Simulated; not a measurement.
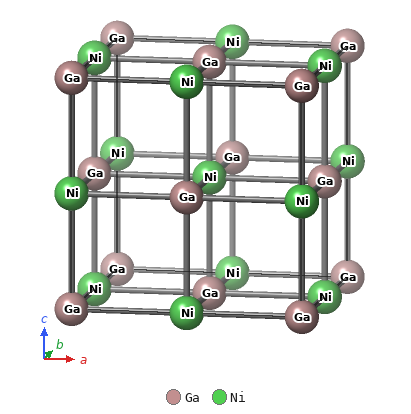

Crystal structure, ball-and-stick style, seen slightly off an axis. The wireframe shows the conventional unit cell. Cell: a = 4.87 Å, b = 4.87 Å, c = 4.87 Å, α = 90.00°, β = 90.00°, γ = 90.00°.

The structure comes from a structure type filled with these elements by a generator (whether the compound takes this form wasn't checked). Earlier steps of the study may have refined or changed the cell and positions. It was run through an electronic-structure code as a DFT input.

**Notes on the structure:**

The stoichiometry is GaNi. Space group Fm-3m (No. 225), lattice face-centred cubic. It belongs to the family called rock salt (NaCl type). Cell content 4 Ga, 4 Ni; Z = 4. About every Ga there are six Ni in an octahedral arrangement at about 2.4 Å. The coordination shell of Ni holds six Ga in an octahedral arrangement at about 2.4 Å. The bonds build a three-dimensional framework.

Level of theory and settings: unnamed code, DFT PBE, scalar-relativistic, plane waves, PAW, plane-wave cutoff 420 eV, k-points about 0.11 Å⁻¹ apart, Gaussian smearing of 0.1 eV, no spin polarisation (a spin-restricted run, not always the ground state).

**Is it conducting or gapped at this level?**

No gap: in this calculation bands cross the Fermi level.

**What does a Bader analysis give?**

Ga +0.27 e; Ni -0.27 e.

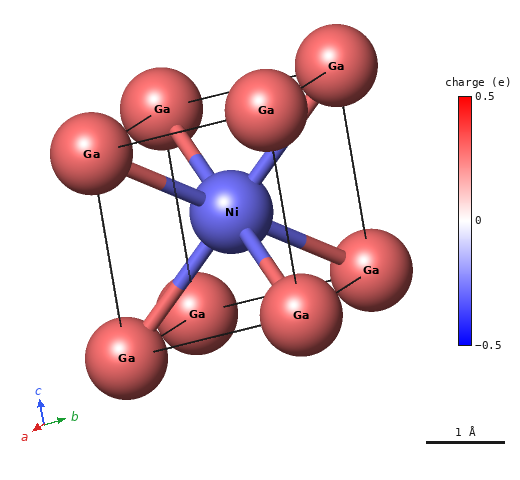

The atoms coloured by those charges. The run's cell of 2 atoms is drawn, so axes and origin can differ from the first picture.

**Is this the optimised geometry for these settings?**

Yes. All forces vanish to within 0.01 eV/Å. The pressure is 0.0 GPa, close to zero.

Run time: the PBE single point behind this (2 atoms in its input) needed 27 s on one thread of Intel Xeon Platinum 8375C (Ice Lake), with a peak memory of 0.51 GiB. Launch command: `dft run input.yaml --threads 1 --pin off --max-ram 2560MiB --backend cpu --events-out ev --progress --plain --runs-dir out`. The host was shared, so the time is rough. The program was a development build.
